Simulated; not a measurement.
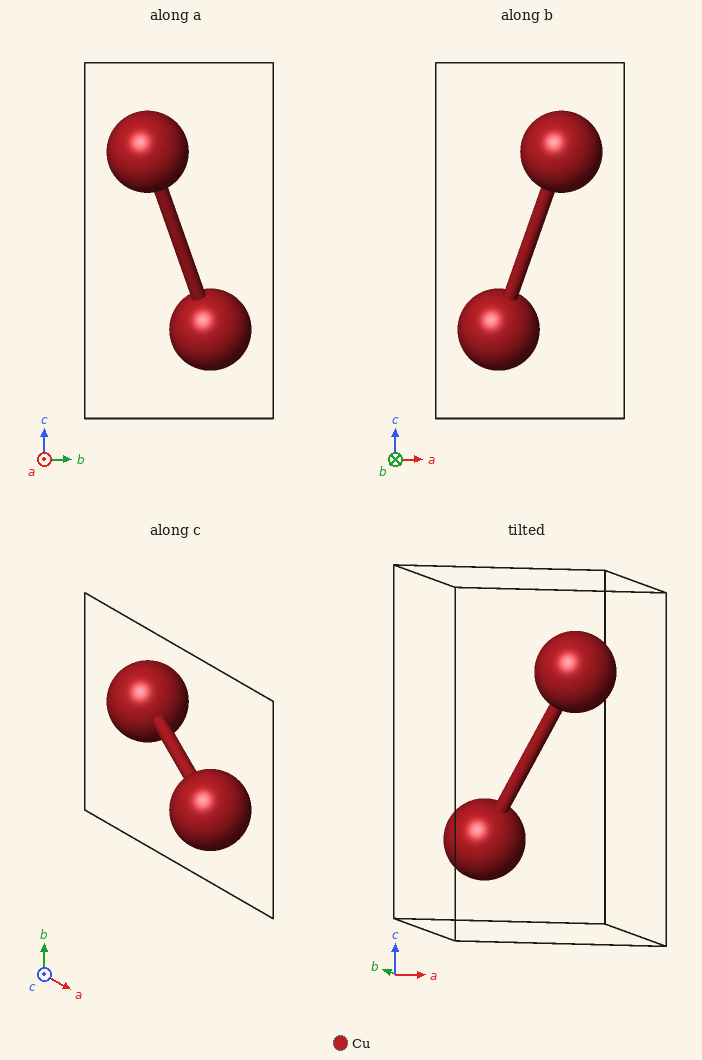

The image is a ball-and-stick drawing of a crystal, viewed along the a axis, along the b axis, along the c axis and slightly off an axis. Atoms at the boundary of the conventional unit cell (the box) are drawn once for each face, edge or corner they touch.

Lattice parameters: a = 2.5288 Å, b = 2.5288 Å, c = 4.1387 Å, α = 90.000°, β = 90.000°, γ = 120.000°.

Question: Set out the cell and atoms as a CIF in P1 with every atom of the cell.

Answer:
```cif
data_structure
_symmetry_space_group_name_H-M 'P 1'
_symmetry_Int_Tables_number 1
_cell_length_a 2.5288
_cell_length_b 2.5288
_cell_length_c 4.1387
_cell_angle_alpha 90.000
_cell_angle_beta 90.000
_cell_angle_gamma 120.000
_cell_volume 22.92
loop_
_atom_site_label
_atom_site_type_symbol
_atom_site_fract_x
_atom_site_fract_y
_atom_site_fract_z
_atom_site_occupancy
Cu1 Cu 0.3333 0.6667 0.2500 1
Cu2 Cu 0.6667 0.3333 0.7500 1
```

Provenance: a structure type filled with this element by a generator (whether the element takes this form wasn't checked). The geometry was optimised with the program, DFT, r2SCAN, plane waves (500 eV) with PAW, scalar-relativistic.

The r2SCAN relaxation behind this (2 atoms in its input) needed 47 s of wall time on one thread of Intel Xeon Platinum 8259CL (Skylake/Cascade Lake). Launch command: `dft run input.yaml --threads 1 --pin off --max-ram 3584MiB --backend cpu --events-out ev --progress --plain --runs-dir out`. The host was shared with other jobs. The program was a development build.
